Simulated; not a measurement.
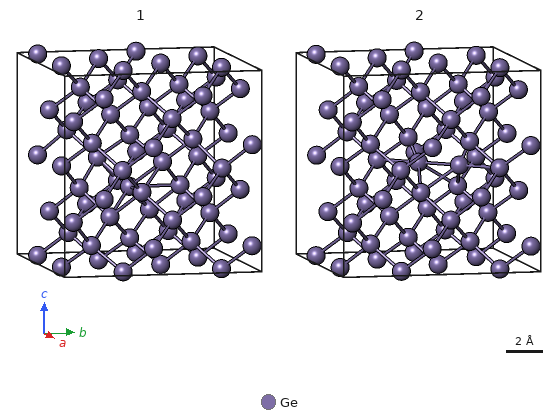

Two geometries of a defect cell of composition Ge65 (cell charge +2), drawn at one scale. One is the start of a relaxation, the other its converged end. A ball-and-stick model of the cell of the calculation (origin shifted), seen slightly off an axis.

Computed with DFT, PBEsol, PAW, plane waves. Set-up: plane-wave cutoff 420 eV; k-point mesh 1 × 1 × 1; mesh shifted by (0.25, 0.25, 0.25); no spin polarisation; atoms relaxed in a fixed cell; force threshold 0.03 eV/Å; at most 80 steps.

Q: Which of the two is the end point?

A: Structure 1 is the relaxed one. Over 11 accepted moves (12 points after the start) the energy falls by 26.214 eV per cell of the calculation. The largest force component goes from 48 to 0.011 eV/Å. The line search rejected the trial step at point 11 of the run, counted from 0. The atom that moves furthest is a Ge atom (1.55 Å along [−1 −1 −3]). The cell doesn't change. Near-neighbour distances that change, for instance: Ge–Ge 1.518 → 2.905 Å, Ge–Ge 2.658 → 3.904 Å, Ge–Ge 3.593 → 2.553 Å, Ge–Ge 3.562 → 2.600 Å. New near contacts form, among them: Ge–Ge (3.59 → 2.55 Å). Near contacts open, among them: Ge–Ge (1.52 → 2.91 Å). Among the angles between lasting bonds that change: Ge–Ge–Ge 179.8° → 109.2°, Ge–Ge–Ge 116.7° → 179.9°, Ge–Ge–Ge 143.8° → 179.7°. The run took 10 s on 1 × NVIDIA GB200 with 8 threads of Arm Neoverse-V2, peak memory 2 GiB.

Limits of the set-up: the cell is charged, on a uniform background, and energies carry no finite-size correction.
